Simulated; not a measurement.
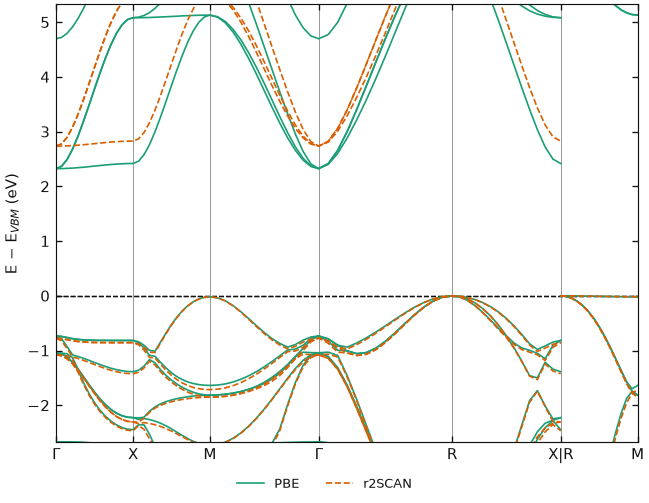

Band structures of NaTaO₃, space group Pm-3m, 5 atoms in the cell, by two methods on the same cell. Each is counted from its own valence-band top.

Question: How do the methods compare?

Answer: PBE gives a gap of 2.32 eV along the path and r2SCAN gives a gap of 2.74 eV along the path. Over the top 3 filled bands the two differ by 0.03 eV on average.

Settings. PBE: DFT PBE, scalar-relativistic, plane waves, PAW, no spin polarisation, 8×8×8 k mesh, 420 eV cutoff, Gaussian smearing of 0.02 eV. r2SCAN: DFT r2SCAN, scalar-relativistic, plane waves, PAW, no spin polarisation, 8×8×8 k mesh, 500 eV cutoff, Gaussian smearing of 0.02 eV.

Spin-orbit coupling is left out, which matters for Ta.

Of two timed runs behind this (inputs of 5 atoms), the shorter needed 94 s of wall time and the longer 2.1 min, on one thread of Arm Neoverse N1. The hosts were shared with other jobs. The program was a development build.
